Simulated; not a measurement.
B (Fd-3m, No. 227): the input geometry of an electronic-structure calculation (not necessarily at equilibrium); the starting structure was generated, so it need not be a known form of this composition.

```
B
1.0
     4.07193    0.00000    0.00000
     0.00000    4.07193    0.00000
     0.00000    0.00000    4.07193
B
8
Direct
  0.75000 0.75000 0.75000
  0.00000 0.50000 0.00000
  0.75000 0.25000 0.25000
  0.00000 0.00000 0.50000
  0.25000 0.75000 0.25000
  0.50000 0.50000 0.50000
  0.25000 0.25000 0.75000
  0.50000 0.00000 0.00000
```

What will a HAADF-like image along [111] show? Simulated incoherent Z contrast: every atom adds Z^1.7 spread by a probe of 0.87 Å full width; channelling and multiple scattering are left out. Shot noise was added.

The columns repeat on a hexagonal net with a repeat of 1.66 Å (plane group p6mm). All columns are alike (B). The shortest distance between visible columns is 1.66 Å in projection. Along the beam the structure repeats every 7.05 Å (by the cell; the image doesn't show it).

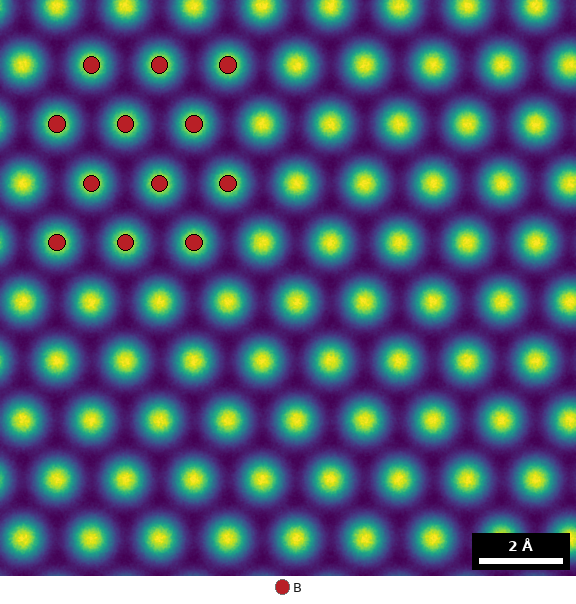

The simulated image, with the columns of the model marked in one corner.

Run time: the run behind this (2 atoms in its input) needed 1.3 s on 2 threads of Arm Neoverse V1. The host was shared, and the program was a development build.
